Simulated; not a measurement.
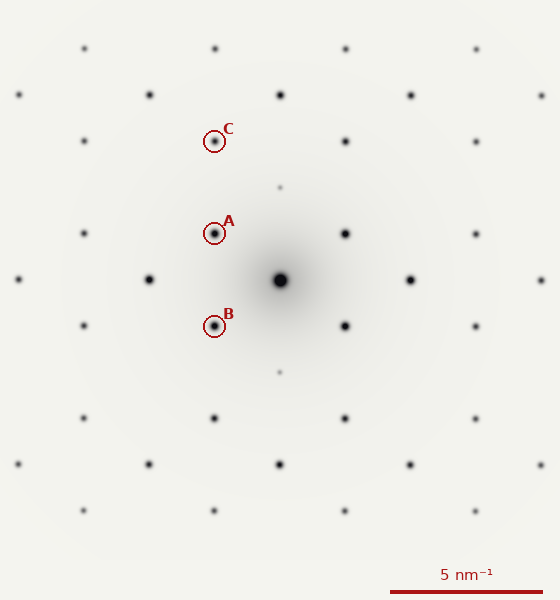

The pattern is a kinematic simulation for 120 kV electrons (no multiple scattering; isotropic B = 0.3 Å²). The zone axis points towards the electron source and the pattern is seen from the source side.

The sample is CdTe, space group F-43m (No. 216), a = 6.563 Å. Structure: the end point of a relaxation with the program, DFT PBE0, scalar-relativistic, plane waves, PAW; the starting structure was generated, so it need not be a known form of this composition.

Spot A is indexed -1 1 -1 and spot B -1 1 1.

**Index the other marked spot.**

C = 2A − B = -1 1 -3 (d = 1.979 Å).

**Give [uvw].**

The cross product of A and B is parallel to [110]; every spot obeys hu + kv + lw = 0.

The PBE0 elastic-constant run behind this (2 atoms in its input) needed 19 min of wall time on 4 threads of AMD EPYC 9R14 (Zen 4), with a peak memory of 3 GiB. The host was shared, so the time is rough. The program was a development build.
